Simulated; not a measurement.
System: Si (space group Im-3m).

Method: plane-wave DFT, scalar-relativistic PAW made under PBE with cores redone for the functional, no dispersion; the given relaxed cell is scaled uniformly, energy at zero smearing counts from the unscaled cell, pressure at the given Fermi-Dirac smearing is positive in compression. All runs: no spin polarisation.

wave cutoff 420 eV; smearing width 0.1 eV; k mesh 16×16×16.

V(given) differs: revPBE 14.75 Å³/atom, PBEsol 14.25 Å³/atom.

Predict the energy change per atom against V/V(given), with one curve for each functional. The cases: revPBE; PBEsol.

The fitted equilibrium volumes, smallest first, are PBEsol 14.27, revPBE 14.78 Å³/atom. The fitted bulk moduli, smallest first, are revPBE 92, PBEsol 102 GPa.

revPBE:
```
V/V(given)  energy change per atom (meV)
      0.88                         79.17
      0.92                         33.17
      0.96                          8.10
      1.00                          0.00
      1.04                          5.78
      1.08                         22.72
      1.12                         48.68
```

PBEsol:
```
V/V(given)  energy change per atom (meV)
      0.88                         83.57
      0.92                         34.88
      0.96                          8.46
      1.00                          0.00
      1.04                          6.23
      1.08                         24.48
      1.12                         52.47
```

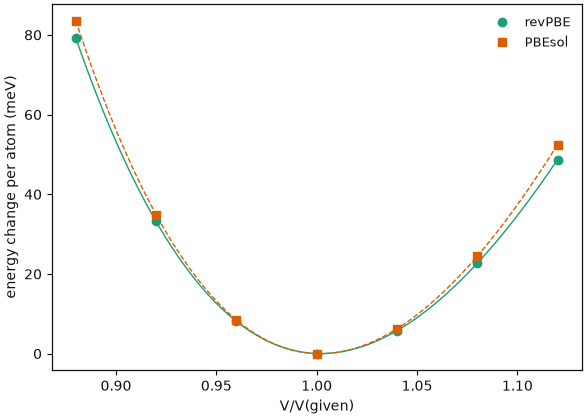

Wall-clock times: PBEsol equation of state (7 runs), 0.49 to 0.65 s each on 2 threads (processor not recorded); revPBE equation of state (7 runs), 0.64 to 0.9 s each on 2 threads of Arm Neoverse V1. Each time covers all that its run computed. Some hosts were shared with other jobs. The program was a development build.
